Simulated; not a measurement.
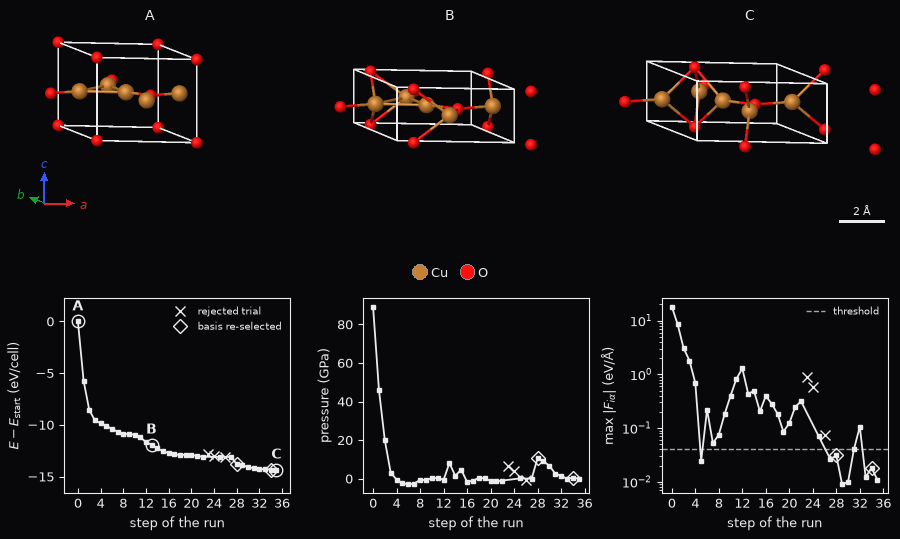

Frames of a relaxation of a crystal of Cu3O2 (a generated structure, set up in P-6m2) (coarse preliminary run), marked on the history of the run. A ball-and-stick model of the cell of the calculation, seen slightly off an axis.

The calculation used DFT PBE, scalar-relativistic, plane waves, PAW.

The input:
```yaml
crystal:
  lattice:
    - [4.53263875, 0.0, 0.0]
    - [-2.26631937, 3.9253803, 0.0]
    - [0.0, 0.0, 3.7941285]
  atoms:
    - { symbol: Cu, position: [0.48796074, 0.51203926, 0.5], spin: 1.0 }
    - { symbol: Cu, position: [0.48796074, 0.97592148, 0.5], spin: -1.0 }
    - { symbol: Cu, position: [0.02407852, 0.51203926, 0.5], spin: -1.0 }
    - { symbol: O, position: [0.0, 0.0, 0.0] }
    - { symbol: O, position: [0.66666667, 0.33333333, 0.5] }
basis:
  ecutwfc: 420
kpoints:
  mp_grid: { grid: [6, 6, 4] }
hamiltonian:
  xc: pbe
scf:
  occupations: { method: gaussian, width: 0.1 }
  lower_state_search: "off"
output:
  forces: true
  stress: true
  eigenvalues: true
  populations: true
magnetization:
  spin_polarized: true
relax:
  adjacent_minimum: "off"
  f_tol: 0.04
  max_steps: 70
  cell: { stress_tol: 0.4 }
```

Run as
```bash
dft run input.yaml --threads 1 --pin off --max-ram 2560MiB --backend cpu --events-out ev --progress --plain --runs-dir out
```

Describe the path.

The run was cut off at its time limit before the program reported convergence, but its last step already meets the force threshold: the largest component is 0.011 eV/Å against 0.04 eV/Å. The pressure is within 0.06 GPa of its target. The energy falls by 14.319 eV per cell of the calculation in 30 accepted moves (35 points after the start). The largest force component goes from 18 to 0.011 eV/Å. The pressure goes from 89.25 to 0.06 GPa. The line search rejected the trial steps at points 23, 24, 26 of the run, counted from 0. The SCF was repeated twice at an unchanged geometry on a basis and grid sized afresh for the cell, which shifted the energy by 0.669 eV per cell of the calculation at most. The largest move relative to the cell is that of O4, 2.72 Å along [1 −1 0]. Largest moves by element: O 2.72 Å, Cu 0.69 Å. The drawn cell changes as follows: a = b 4.533 → 5.902 Å (+30.2 %), c 3.794 → 2.719 Å (−28.3 %); the volume changes by +21.6 %. Near-neighbour distances that change, for instance: Cu1–O4 4.275 → 2.095 Å, Cu2–O4 2.957 → 2.094 Å, Cu2–Cu3 2.430 → 3.147 Å, Cu1–Cu2 2.430 → 3.143 Å. New near contacts form: Cu1–O4 (4.27 → 2.09 Å), Cu2–O4 (2.96 → 2.09 Å), Cu3–O4 (2.96 → 2.09 Å). Near contacts open: Cu1–Cu2 (2.10 → 2.76 Å), Cu1–Cu3 (2.10 → 2.76 Å), Cu2–Cu3 (2.10 → 2.76 Å). The space group (tolerance 0.01 Å) goes from P-6m2 (No. 187) to Amm2 (No. 38). The program noted that the starting moments weren't kept. Energy changes below include the shifts from bases selected anew. From step 0 to 13: O4 moves most (0.94 Å), volume −9.7 %, energy −11.905 eV per cell of the calculation. From step 13 to 35: O4 moves most (1.66 Å), volume +34.7 %, energy −2.414 eV per cell of the calculation.

```json
{"step": "0", "E − E(0), meV/atom": "0.00", "largest force component, eV/Å": "18.2086", "pressure, GPa": "89.25", "volume, Å³/atom": "13.501", "note": ""}
{"step": "1", "E − E(0), meV/atom": "-1144.80", "largest force component, eV/Å": "8.5021", "pressure, GPa": "46.13", "volume, Å³/atom": "14.752", "note": ""}
{"step": "2", "E − E(0), meV/atom": "-1711.32", "largest force component, eV/Å": "3.0915", "pressure, GPa": "20.00", "volume, Å³/atom": "15.836", "note": ""}
{"step": "3", "E − E(0), meV/atom": "-1912.27", "largest force component, eV/Å": "1.8055", "pressure, GPa": "3.23", "volume, Å³/atom": "16.553", "note": ""}
{"step": "4", "E − E(0), meV/atom": "-1968.29", "largest force component, eV/Å": "0.6952", "pressure, GPa": "-0.44", "volume, Å³/atom": "16.026", "note": ""}
{"step": "5", "E − E(0), meV/atom": "-2019.67", "largest force component, eV/Å": "0.0246", "pressure, GPa": "-2.28", "volume, Å³/atom": "15.276", "note": ""}
{"step": "6", "E − E(0), meV/atom": "-2076.90", "largest force component, eV/Å": "0.2205", "pressure, GPa": "-2.96", "volume, Å³/atom": "14.481", "note": ""}
{"step": "7", "E − E(0), meV/atom": "-2130.37", "largest force component, eV/Å": "0.0522", "pressure, GPa": "-2.55", "volume, Å³/atom": "13.661", "note": ""}
{"step": "8", "E − E(0), meV/atom": "-2168.77", "largest force component, eV/Å": "0.0755", "pressure, GPa": "-0.56", "volume, Å³/atom": "12.782", "note": ""}
{"step": "9", "E − E(0), meV/atom": "-2176.36", "largest force component, eV/Å": "0.1829", "pressure, GPa": "-0.71", "volume, Å³/atom": "12.644", "note": ""}
{"step": "10", "E − E(0), meV/atom": "-2189.92", "largest force component, eV/Å": "0.4001", "pressure, GPa": "0.31", "volume, Å³/atom": "12.408", "note": ""}
{"step": "11", "E − E(0), meV/atom": "-2233.89", "largest force component, eV/Å": "0.8238", "pressure, GPa": "0.45", "volume, Å³/atom": "12.485", "note": ""}
{"step": "13", "E − E(0), meV/atom": "-2380.97", "largest force component, eV/Å": "0.4365", "pressure, GPa": "8.12", "volume, Å³/atom": "12.188", "note": ""}
{"step": "14", "E − E(0), meV/atom": "-2454.86", "largest force component, eV/Å": "0.4904", "pressure, GPa": "1.48", "volume, Å³/atom": "13.255", "note": ""}
{"step": "15", "E − E(0), meV/atom": "-2506.41", "largest force component, eV/Å": "0.2041", "pressure, GPa": "4.76", "volume, Å³/atom": "13.994", "note": ""}
{"step": "17", "E − E(0), meV/atom": "-2571.24", "largest force component, eV/Å": "0.2843", "pressure, GPa": "-0.98", "volume, Å³/atom": "15.583", "note": ""}
{"step": "18", "E − E(0), meV/atom": "-2576.73", "largest force component, eV/Å": "0.1845", "pressure, GPa": "0.40", "volume, Å³/atom": "15.627", "note": ""}
{"step": "19", "E − E(0), meV/atom": "-2577.84", "largest force component, eV/Å": "0.0855", "pressure, GPa": "0.33", "volume, Å³/atom": "15.680", "note": ""}
{"step": "21", "E − E(0), meV/atom": "-2596.90", "largest force component, eV/Å": "0.2464", "pressure, GPa": "-1.41", "volume, Å³/atom": "15.799", "note": ""}
{"step": "22", "E − E(0), meV/atom": "-2615.03", "largest force component, eV/Å": "0.3154", "pressure, GPa": "-0.96", "volume, Å³/atom": "15.613", "note": ""}
{"step": "23", "E − E(0), meV/atom": "-2570.67", "largest force component, eV/Å": "0.8949", "pressure, GPa": "6.47", "volume, Å³/atom": "14.865", "note": "rejected"}
{"step": "24", "E − E(0), meV/atom": "-2609.06", "largest force component, eV/Å": "0.5814", "pressure, GPa": "3.79", "volume, Å³/atom": "15.058", "note": "rejected"}
{"step": "26", "E − E(0), meV/atom": "-2618.44", "largest force component, eV/Å": "0.0728", "pressure, GPa": "-0.41", "volume, Å³/atom": "15.271", "note": "rejected"}
{"step": "27", "E − E(0), meV/atom": "-2618.93", "largest force component, eV/Å": "0.0263", "pressure, GPa": "0.07", "volume, Å³/atom": "15.353", "note": ""}
{"step": "28", "E − E(0), meV/atom": "-2752.70", "largest force component, eV/Å": "0.0310", "pressure, GPa": "10.54", "volume, Å³/atom": "15.353", "note": "same geometry, new basis"}
{"step": "30", "E − E(0), meV/atom": "-2811.19", "largest force component, eV/Å": "0.0099", "pressure, GPa": "6.82", "volume, Å³/atom": "15.620", "note": ""}
{"step": "31", "E − E(0), meV/atom": "-2840.46", "largest force component, eV/Å": "0.0401", "pressure, GPa": "2.67", "volume, Å³/atom": "16.146", "note": ""}
{"step": "32", "E − E(0), meV/atom": "-2854.15", "largest force component, eV/Å": "0.1061", "pressure, GPa": "1.55", "volume, Å³/atom": "16.057", "note": ""}
{"step": "34", "E − E(0), meV/atom": "-2863.55", "largest force component, eV/Å": "0.0180", "pressure, GPa": "0.52", "volume, Å³/atom": "16.355", "note": "same geometry, new basis"}
{"step": "35", "E − E(0), meV/atom": "-2863.86", "largest force component, eV/Å": "0.0110", "pressure, GPa": "0.06", "volume, Å³/atom": "16.418", "note": ""}
```

The PBE cell relaxation behind this (5 atoms in its input) was stopped at its time limit after 33 min of wall time on one thread of Intel Xeon at 2.7 GHz, with a peak memory of 0.5 GiB. The host was shared with other jobs. The program was a development build.
